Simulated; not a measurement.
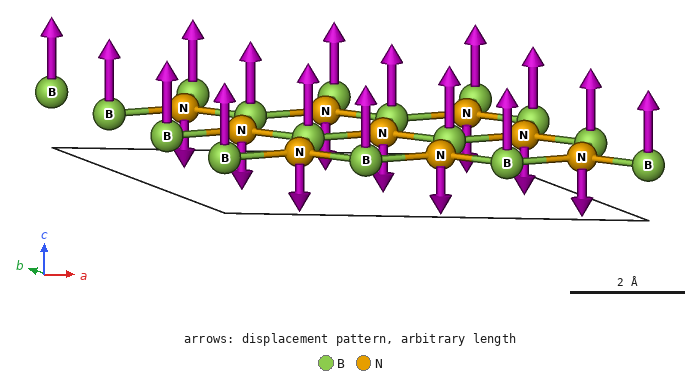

One vibrational mode of a free-standing layer of BN (a generated structure) at the zone centre. The purple arrows give the relative displacements of the atoms. A ball-and-stick model of the 3 × 3 repeat of the cell, outlined in the plane, without the vacuum, seen slightly off an axis.

Computed with an electronic-structure code, DFT PBE, scalar-relativistic, plane waves, PAW. Settings: plane-wave cutoff 420 eV; k-point mesh 12 × 12 × 1; occupations fixed; no spin polarisation.

Frequencies are those without the non-analytic (LO–TO) term.

**Give the symmetry, activity and frequency of this mode.**

This is the A₂″ mode at 801 cm⁻¹, the lowest optical level, infrared-active by symmetry. The B sublattice moves against the N sublattice, along c of the drawn cell; the B–N bond lengths don't change to first order, so for these it is a bending, tilting or sliding motion; the kinetic energy is shared as B 56 %, N 44 %.

The PBE phonon run behind this took 3 min (wall time) on one thread of Intel Xeon 6975P-C (Granite Rapids), with a peak memory of 0.74 GiB. The host was shared, so the time is rough. The program was a development build.
